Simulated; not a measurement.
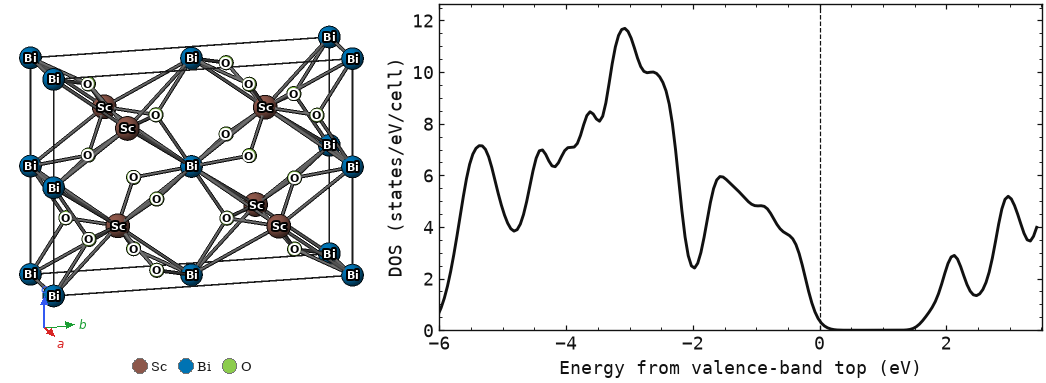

Density of states, beside the structure. Energies are counted from the top of the valence band. The curve is built from the levels of the k mesh with Gaussians 0.3 eV wide, which also blur the band edges.

Input of the run:

```
crystal:
  lattice:
    - [1.5382690498, -5.41977778, 0.0]
    - [1.5382690498, 5.41977778, 0.0]
    - [0.0, 0.0, 7.8364883338]
  atoms:
    - { symbol: Sc, position: [0.2467580652, 0.7532419348, 0.75] }
    - { symbol: Sc, position: [0.7532419348, 0.2467580652, 0.25] }
    - { symbol: Bi, position: [0.0, 0.0, 0.0] }
    - { symbol: Bi, position: [0.0, 0.0, 0.5] }
    - { symbol: O, position: [0.8813281918, 0.1186718082, 0.75] }
    - { symbol: O, position: [0.1186718082, 0.8813281918, 0.25] }
    - { symbol: O, position: [0.3451166789, 0.6548833211, 0.0855112088] }
    - { symbol: O, position: [0.6548833211, 0.3451166789, 0.9144887912] }
    - { symbol: O, position: [0.3451166789, 0.6548833211, 0.4144887912] }
    - { symbol: O, position: [0.6548833211, 0.3451166789, 0.5855112088] }
kpoints:
  mp_grid: { grid: [10, 10, 4] }
  band_path:
    path:
      - [0.0, 0.0, 0.0]
      - [-0.5, 0.5, 0.0]
      - [-0.2701391739, 0.7298608261, 0.0]
      - [0.2701391739, 0.2701391739, 0.0]
      - [0.0, 0.0, 0.5]
      - [0.2701391739, 0.2701391739, 0.5]
      - [-0.2701391739, 0.7298608261, 0.5]
      - [-0.5, 0.5, 0.5]
      - [0.0, 0.5, 0.0]
    npoints: 1
hamiltonian:
  xc: r2scan
  dispersion: rvv10
scf:
  occupations: { method: fermi_dirac, width: 0.03 }
  n_extra_bands: 6
output:
  forces: true
  stress: true
  eigenvalues: true
```

Run as:
```bash
dft run input.yaml --threads 4 --pin off --max-ram 4608MiB --backend cpu --events-out ev --progress --plain --runs-dir out
```

Question: Is there a gap at the Fermi level, and how wide?

Answer: There is a gap; over the k points computed it is 1.64 eV (indirect; the smallest direct gap is 1.98 eV).

Question: Where is the tallest peak of the filled states in the window?

Answer: Within the window shown, the tallest peak of the filled states lies 3.1 eV under the valence-band top, at about 12 states per eV and cell.

Spin-orbit coupling is left out, which matters for Bi.

Cost: the r2SCAN+rVV10 single point behind this (10 atoms in its input) took 35 s on 4 threads of Arm Neoverse V1. The host was shared with other jobs. The program was a development build.
